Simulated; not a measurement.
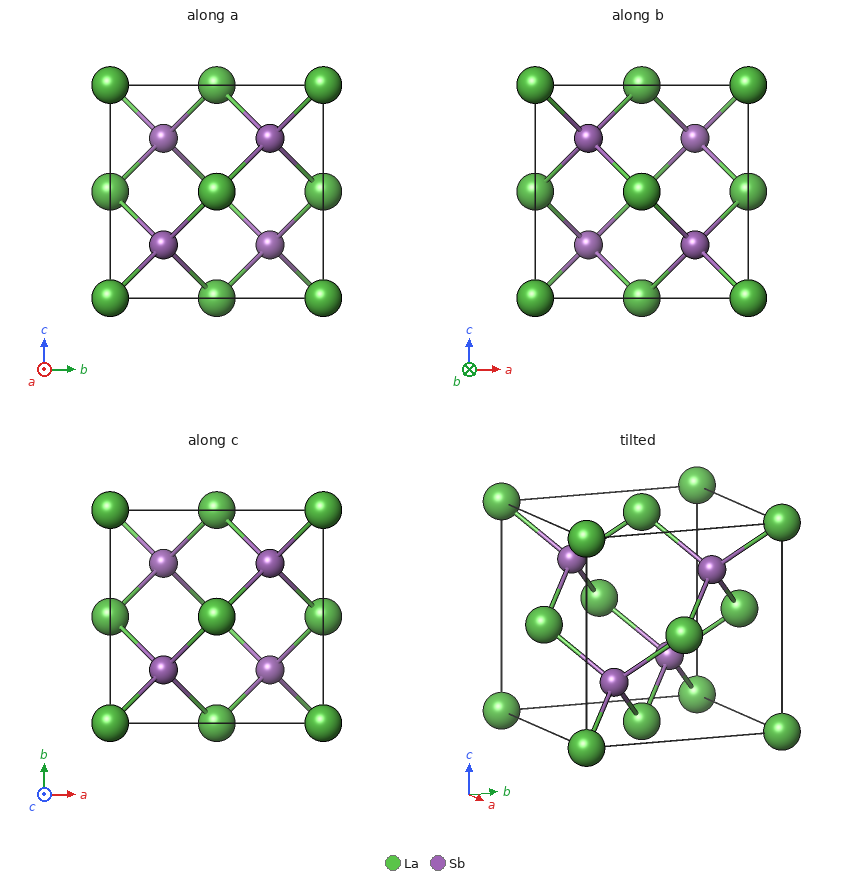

Drawn in the ball-and-stick manner and seen along the a axis, along the b axis, along the c axis and slightly off an axis. Atoms at the boundary of the conventional unit cell (the box) are drawn once for each face, edge or corner they touch.

Lattice parameters: a = 7.2763 Å, b = 7.2763 Å, c = 7.2763 Å, α = 90.000°, β = 90.000°, γ = 90.000°.

> Express the structure as a CIF with its space group and independent sites.

```cif
data_structure
_symmetry_space_group_name_H-M 'F -4 3 m'
_symmetry_Int_Tables_number 216
_cell_length_a 7.2763
_cell_length_b 7.2763
_cell_length_c 7.2763
_cell_angle_alpha 90.000
_cell_angle_beta 90.000
_cell_angle_gamma 90.000
_cell_volume 385.24
loop_
_atom_site_label
_atom_site_type_symbol
_atom_site_symmetry_multiplicity
_atom_site_Wyckoff_symbol
_atom_site_fract_x
_atom_site_fract_y
_atom_site_fract_z
_atom_site_occupancy
La1 La 4 a 0.0000 0.0000 0.0000 1
Sb1 Sb 4 d 0.2500 0.2500 0.7500 1
```

Provenance: a structure type filled with these elements by a generator (whether the compound takes this form wasn't checked). Earlier steps of the study may have refined or changed the cell and positions. It went into a calculation with the program.

Timing: a run of the r2SCAN single point behind this (2 atoms in its input) took 8.7 s (wall time) on 2 threads (processor not recorded). The program was a development build.
